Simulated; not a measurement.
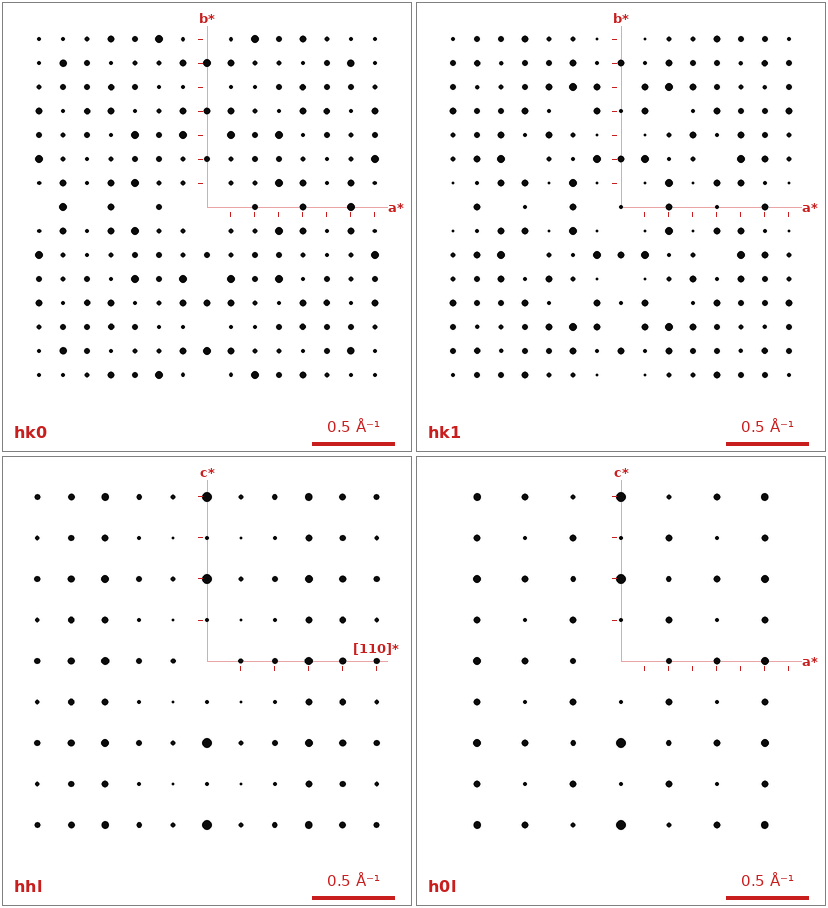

Simulated precession-type sections (neutrons; kinematic intensities, B = 0.5 Å²). The ticks mark integer indices of the conventional cell.

Read the reciprocal cell and give the direct cell.

Answer. a* = 0.146, b* = 0.146, c* = 0.250 Å⁻¹; the cell is tetragonal with a = 6.83 Å, c = 4.00 Å.

Which reflection conditions do the layers show?

Answer. Reflections are present only under these conditions. hkl: no condition; hk0: no condition; h0l: h = 2n; hhl: no condition; h00: h = 2n; 00l: no condition. The lattice is primitive (P). A few very weak reflections are below the display threshold.

Which space groups fit?

Answer. The intensities have Laue symmetry 4/mmm (the hk0 layer shows 4mm, hk1 shows 4mm). With these conditions the candidates are P4bm (No. 100), P-4b2 (No. 117), P4/mbm (No. 127). Diffraction geometry alone does not choose among them; the structure has P4/mbm. The compound is Yb2InGe2. Structure: coordinates from a relaxation (final pressure about 20 GPa) with the program, DFT, PAW plane waves, pbe; the starting structure was generated, so it need not be a known form of this composition.

Run time: the run behind this (10 atoms in its input) needed 2.9 min (wall time) on 2 threads of Intel Xeon 6975P-C (Granite Rapids), with a peak memory of 1.2 GiB. The command was `dft run input.yaml --threads 2 --pin off --max-ram 4096MiB --backend cpu --events-out ev --progress --plain --runs-dir out`. The host was shared, so the time is rough. The program was a development build.
